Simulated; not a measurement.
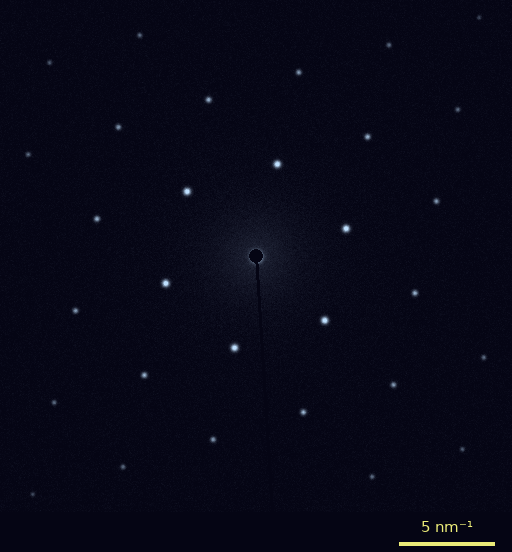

Simulated selected-area electron diffraction pattern (120 kV, kinematic approximation, thin crystal, B = 1 Å² for all atoms).

Phase: Mo, space group Fd-3m (No. 227), a = 5.690 Å. Structure: coordinates from a relaxation with the program, DFT, PBE, plane waves (420 eV) with PAW, scalar-relativistic; the starting structure was generated, so it need not be a known form of this composition.

Q: Determine the zone axis from the geometry of the pattern.

A: The spots form a hexagonal net with both shortest vectors at d = 2.01 Å, 60.0° apart. They index as -2 2 0 and -2 0 2, so the zone axis is [111] (or an equivalent direction of <111>).

Q: Which reflections of this zone are missing, and why?

A: The lattice centring (F) removes all reflections that break h + k = 2n, h + l = 2n.

Q: List the strongest reflections.

A: Strongest reflections with d > 0.80 Å, one of each family (|F|² from tabulated Gaussian fits of the electron scattering factors, times a small damping for the curvature of the Ewald sphere):

| hkl | d (Å) | I (strongest = 100) |
| --- | --- | --- |
| 2 0 -2 | 2.012 | 100 |
| 4 -2 -2 | 1.162 | 23 |
| 4 0 -4 | 1.006 | 14 |

Run time: the PBE relaxation behind this (2 atoms in its input) took 13 s on one thread of Intel Xeon Platinum 8259CL (Skylake/Cascade Lake). Launch command: `dft run input.yaml --threads 1 --pin off --max-ram 3584MiB --backend cpu --events-out ev --progress --plain --runs-dir out`. The host was shared, so the time is rough. The program was a development build.
